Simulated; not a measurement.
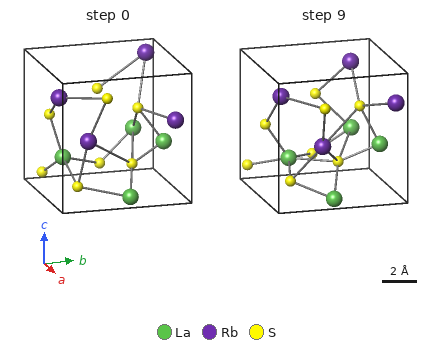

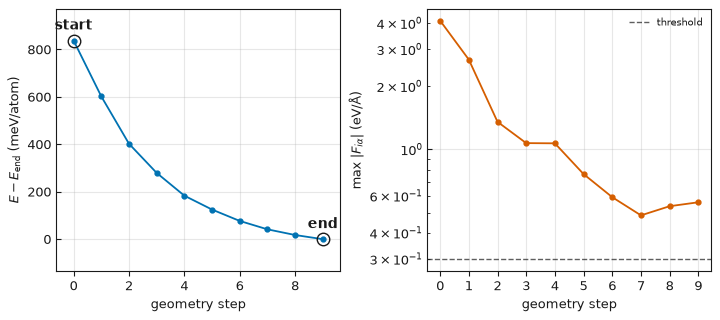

First and last geometry of a relaxation of an amorphous cell of composition RbLaS2 (coarse preliminary run), with the history of the run. The picture is a ball-and-stick view of the cell of the calculation, seen slightly off an axis.

These are results of DFT PBEsol, scalar-relativistic, plane waves, PAW, not measurements. (plane-wave cutoff 420 eV; k-point mesh 1 × 1 × 1; occupations gaussian; smearing width 0.1 eV; no spin polarisation; atoms relaxed in a fixed cell; force threshold 0.3 eV/Å; at most 10 steps)

Did the run converge, and what did it change?

Answer. The relaxation stopped without meeting its thresholds, so the last structure isn't shown to be converged. It used up its limit of 10 steps. After 9 geometry steps the energy has fallen by 838 meV per atom. The largest force component goes from 4.1 to 0.56 eV/Å. A Rb atom moves most: 1.28 Å roughly along [1 0 2]. By element the largest moves are Rb 1.28 Å, S 1.12 Å, La 0.89 Å. The lattice vectors keep their values. Among the contacts that change: Rb–S 4.649 → 3.100 Å, Rb–Rb 3.186 → 4.696 Å, Rb–Rb 4.905 → 3.425 Å, Rb–S 4.585 → 3.257 Å. New near contacts form: La–S (3.77 → 3.08 Å), La–S (4.23 → 3.09 Å), Rb–S (4.45 → 3.52 Å), Rb–S (4.58 → 3.26 Å). Bond angles that change, for instance: S–Rb–S 174.6° → 131.8°, S–Rb–S 106.1° → 145.8°, La–S–Rb 106.7° → 67.3°. Cost: 17 s on 8 threads of Arm Neoverse V2 (shared host), peak memory 0.56 GiB.

| step | E − E(0), meV/atom | largest force component, eV/Å |
| --- | --- | --- |
| 0 | 0.00 | 4.1110 |
| 1 | -235.65 | 2.6809 |
| 2 | -435.22 | 1.3537 |
| 3 | -558.18 | 1.0716 |
| 4 | -654.24 | 1.0690 |
| 5 | -712.79 | 0.7627 |
| 6 | -760.79 | 0.5917 |
| 7 | -796.18 | 0.4847 |
| 8 | -820.14 | 0.5360 |
| 9 | -837.79 | 0.5596 |

Limits of the set-up: the periodic images lie only 8.0 Å apart, so the values are limited by the cell's size.
